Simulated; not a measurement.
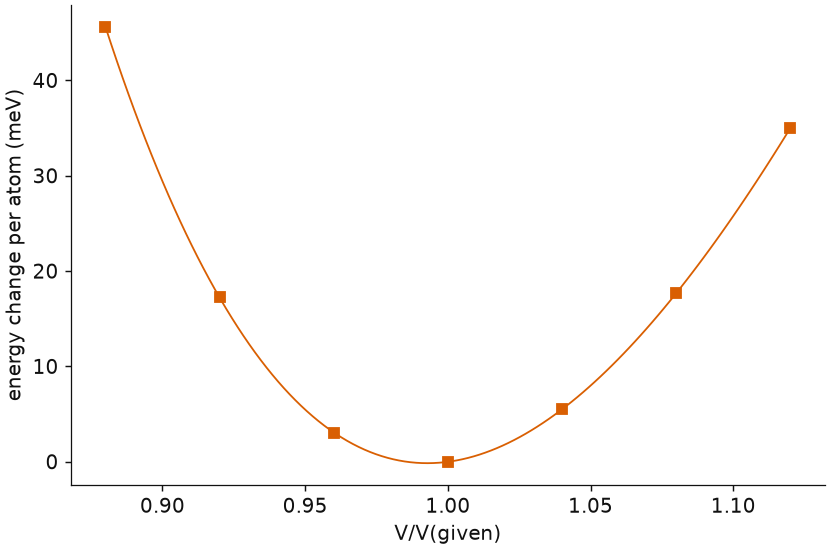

The picture above shows the energy change per atom against V/V(given).

Computed with an electronic-structure code: plane-wave DFT, scalar-relativistic PAW made under PBE with cores redone for the functional, no dispersion; the given relaxed cell is scaled uniformly, energy at zero smearing counts from the unscaled cell, pressure at the given Fermi-Dirac smearing is positive in compression. Level: revPBE, no spin polarisation.

Q: For which of these solids was it computed?
A. Mo, P6_3/mmc (No. 194), 16.3 Å³/atom
B. Se, Fd-3m (No. 227), 32.7 Å³/atom
C. Ga, Fm-3m (No. 225), 19.5 Å³/atom

A: C, Ga: energy change per atom from 0.00 meV to 45.64 meV, V0 19.36 Å³/atom, B0 45.6 GPa. The others give: Mo, energy change per atom from 0 meV to 207 meV, V0 16.27 Å³/atom, B0 232 GPa; Se, energy change per atom from 0.00 meV to 63.41 meV, V0 32.61 Å³/atom, B0 35.5 GPa.

Cost: 21 timed runs behind this (revPBE equation of state) needed 0.94 to 4.2 s of wall time each (median 1.9 s), on 2 threads (processor not recorded). The program was a development build.
